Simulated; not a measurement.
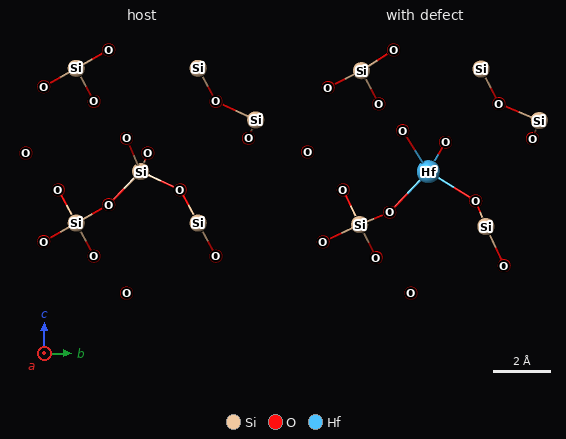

Left: perfect SiO2. Right: the same region with one point defect, after relaxing the atoms in a supercell of 72 sites. Style: ball-and-stick. Shown: the atoms within 4.6 Å of one point, in a slice 4.2 Å thick across the line of sight, along the a axis.

Theory: DFT, PBEsol, PAW, plane waves. Set-up: plane-wave cutoff 420 eV; k-point mesh 1 × 1 × 1; mesh shifted by (0.25, 0.25, 0.25); collinear spin. Fermi-Dirac smearing of 0.01 eV. A uniform background neutralises the charged cell. The axes drawn are those of the host's conventional cell.

Question: Which defect is it?

Answer: A silicon atom is replaced by hafnium.

The charge state of the cell is −1.

Question: How does the lattice respond?

Answer: In the host the Si atom has 4 O at 1.62 Å; the Hf atom ends with 4 O at 1.98 to 1.99 Å. Of the host's atoms, an oxygen atom moves furthest from its site, by 0.66 Å. The Hf atom itself moves about 0.18 Å from where it was put, the exact value depending on how a shift of the host is counted. The cell's net moment is 1.00 μB.

Limits of the set-up: the cell is charged, on a uniform background, and energies carry no finite-size correction.

The PBEsol relaxation behind this (72 atoms in its input) needed 17 s of wall time on one NVIDIA GB200 GPU, with 8 threads of Arm Neoverse V2. Launch command: `dft run in.yaml --threads 8 --pin off --max-ram 118750MiB --runs-dir r --events-out ev --progress --plain --backend cuda --devices 0, --max-vram 170GiB`. The machine was shared, and the program was a development build.
